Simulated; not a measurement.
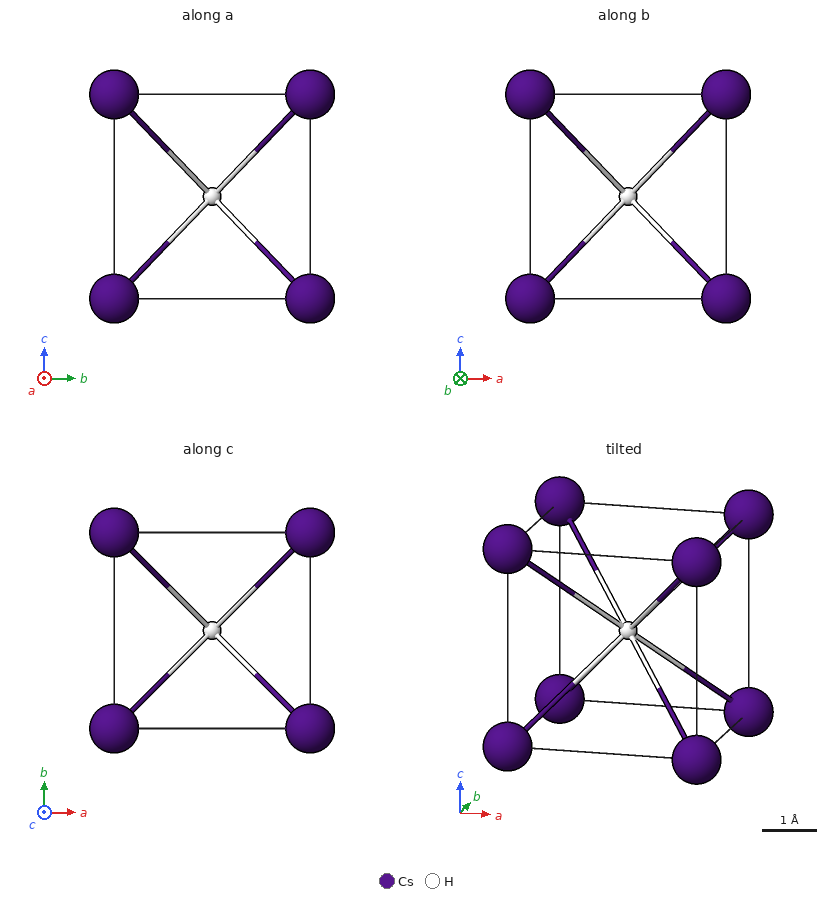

View along the a axis, along the b axis, along the c axis and slightly off an axis, drawn as a ball-and-stick model. Lines trace the edges of the conventional unit cell.

Lattice parameters: a = 3.659 Å, b = 3.659 Å, c = 3.812 Å, α = 90.00°, β = 90.00°, γ = 90.00°. Put a along x and b in the xy plane.

**Convert the drawing into a POSCAR file.**

```
Cs H
1.0
     3.659    0.000    0.000
     0.000    3.659    0.000
     0.000    0.000    3.812
Cs H
1 1
Direct
  0.0000 0.0000 0.0000
  0.5000 0.5000 0.5000
```

Starting structure: a structure type filled with these elements by a generator (whether the compound takes this form wasn't checked). The cell was then strained or its atoms displaced on purpose. A calculation with the program used it as input.

The PBE single point behind this (2 atoms in its input) took 0.52 s of wall time on 4 threads of Arm Neoverse V2. The host was shared, so the time is rough. The program was a development build.
